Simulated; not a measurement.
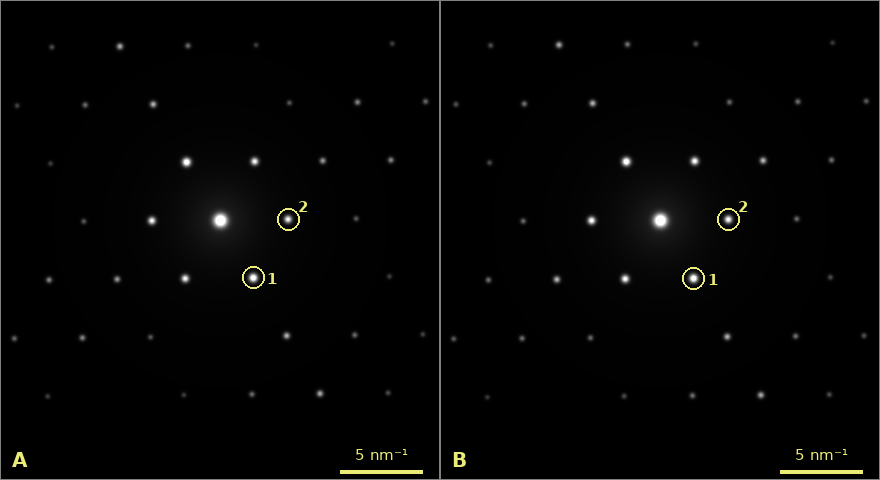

Kinematic electron diffraction patterns (200 kV, B = 0.5 Å², same scale) along [111] of the run's own cell, for the start and the end of one relaxation of CS2 with DFT PBE, scalar-relativistic, plane waves, PAW. k mesh 18×18×4. The start is a generated model structure, and the relaxation ends in the nearest stationary point of its symmetry, not necessarily the ground state. Spot 1 is -1 1 0 and spot 2 is -1 0 1 in both.

Start structure:

```
C S
1.0
     2.81756    0.00000    0.00000
    -1.40878    2.44008    0.00000
     0.00000    0.00000   12.31497
C S
2 4
Direct
  0.33333 0.66667 0.25000
  0.66667 0.33333 0.75000
  0.33333 0.66667 0.63639
  0.66667 0.33333 0.13639
  0.33333 0.66667 0.86361
  0.66667 0.33333 0.36361
```

**Which pattern belongs to the start structure, and which to the relaxed one?**

A is the start: its cell gives d(1) = 2.440 Å, d(2) = 2.394 Å and an angle of 60.6°. B is the relaxed structure, with d(1) = 2.419 Å (-0.9 %), d(2) = 2.383 Å (-0.4 %) and 60.5°.

**Name reflections whose intensity changes strongly on relaxation.**

1 1 -2 goes from 8.7 to 16 % of the strongest spot.

**Summarise the relaxation behind the change.**

The volume changed by +10.4 % to 15.58 Å³ an atom; with the mean shift removed, the atoms moved by up to 0.16 Å relative to the cell; the space group stayed P6_3/mmc (No. 194); the free energy fell by 7.9 meV an atom. Relaxed cell: a = 2.793 Å, b = 2.793 Å, c = 13.831 Å, α = 90.00°, β = 90.00°, γ = 120.00°.

Timing: the PBE cell relaxation behind this (6 atoms in its input) took 7 min (wall time) on one thread of Intel Xeon at 2.5 GHz (Skylake/Cascade Lake), with a peak memory of 0.5 GiB. Launch command: `dft run input.yaml --threads 1 --pin off --max-ram 2560MiB --backend cpu --events-out ev --progress --plain --runs-dir out`. The host was shared, and the program was a development build.
